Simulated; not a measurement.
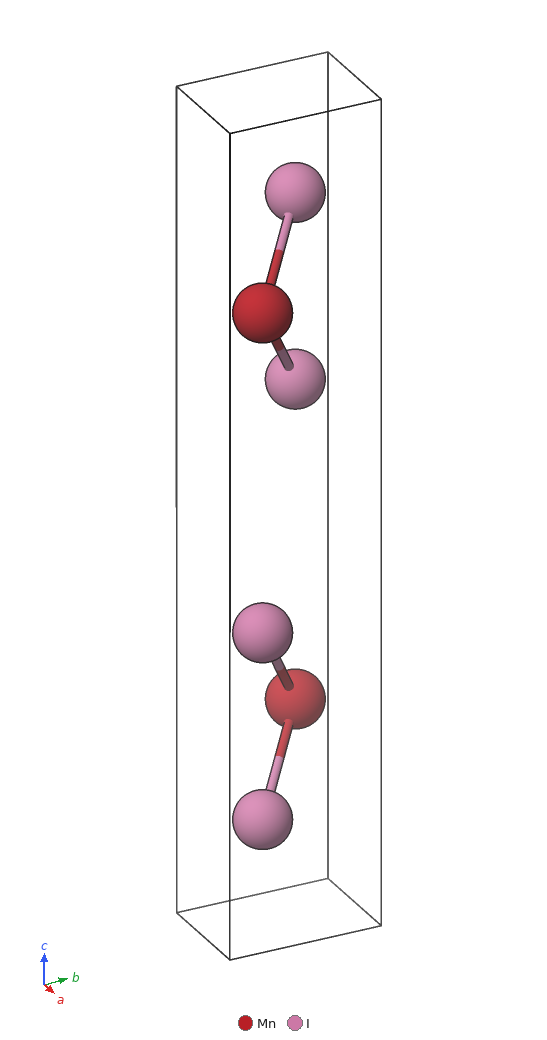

An orthographic ball-and-stick view of the structure, slightly off an axis. The outline marks the conventional unit cell.

MnI$_{2}$, space group P6_3/mmc (No. 194), a = 4.03 Å, b = 4.03 Å, c = 16.11 Å, α = 90.00°, β = 90.00°, γ = 120.00°.

Run with an electronic-structure code, DFT PBE, scalar-relativistic, plane waves, PAW and these settings: a kinetic-energy cutoff of 420 eV, a 12×12×2 k-point grid, Gaussian smearing of 0.02 eV, collinear spins. The state is ferromagnetic, in a cell of 6 atoms.

How large a gap does the method give, if there is one?

A semiconductor at this level, with a gap of 1.16 eV on the k-mesh (the true edges may lie between mesh points, so the gap can be somewhat smaller).

It derives from a structure type filled with these elements by a generator (whether the compound takes this form wasn't checked). The geometry was optimised with DFT PBE, scalar-relativistic, plane waves, PAW.

The PBE cell relaxation behind this (6 atoms in its input) needed 9.4 min (wall time) on one thread of Intel Xeon Platinum 8259CL (Skylake/Cascade Lake), with a peak memory of 1.1 GiB. The host was shared, and the program was a development build.
